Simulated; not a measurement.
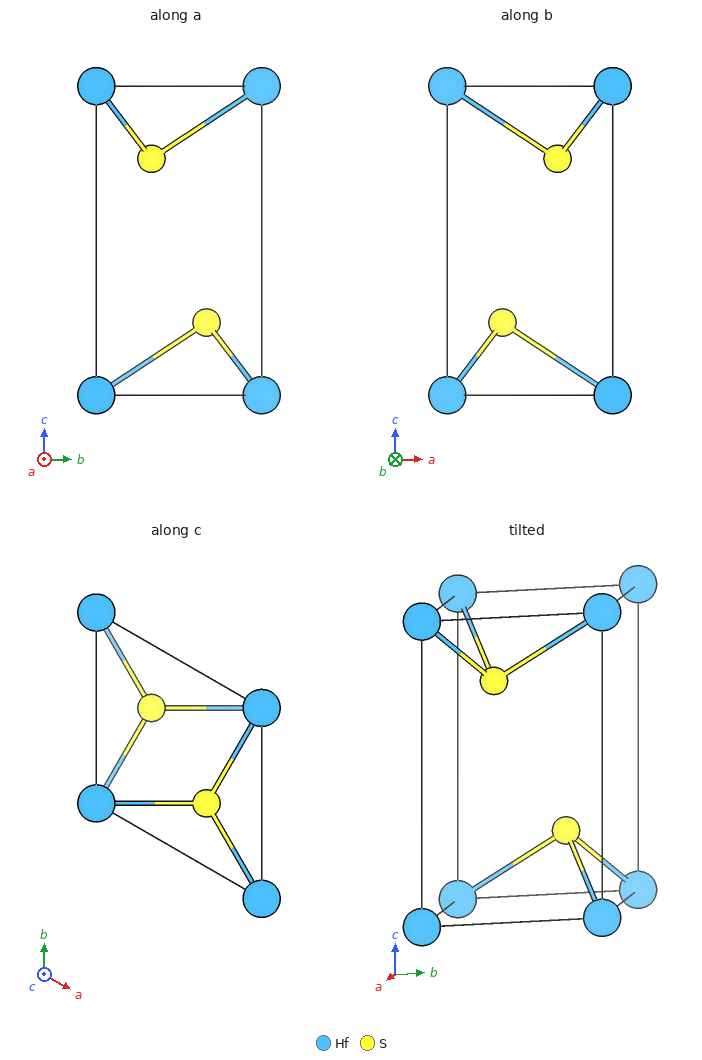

A ball-and-stick rendering, viewed along the a axis, along the b axis, along the c axis and slightly off an axis. One conventional unit cell is outlined, and atoms on its boundary appear in each equivalent place.

Lattice parameters: a = 3.703 Å, b = 3.703 Å, c = 5.996 Å, α = 90.00°, β = 90.00°, γ = 120.00°. Put a along x and b in the xy plane.

**Give the structure in the form of a POSCAR file, with free fractional coordinates to two decimals.**

```
Hf S
1.0
     3.703    0.000    0.000
    -1.851    3.207    0.000
     0.000    0.000    5.996
Hf S
1 2
Direct
  0.00 0.00 0.00
  0.3333 0.6667 0.23
  0.6667 0.3333 0.77
```

The starting point was a structure type filled with these elements by a generator (whether the compound takes this form wasn't checked). The cell was then strained or its atoms displaced on purpose. The program was used for an electronic-structure calculation on it.

The PBE single point behind this (3 atoms in its input) took 2.5 s on 2 threads of AMD EPYC 7R13 (Zen 3), with a peak memory of 0.62 GiB. The host was shared with other jobs. The program was a development build.
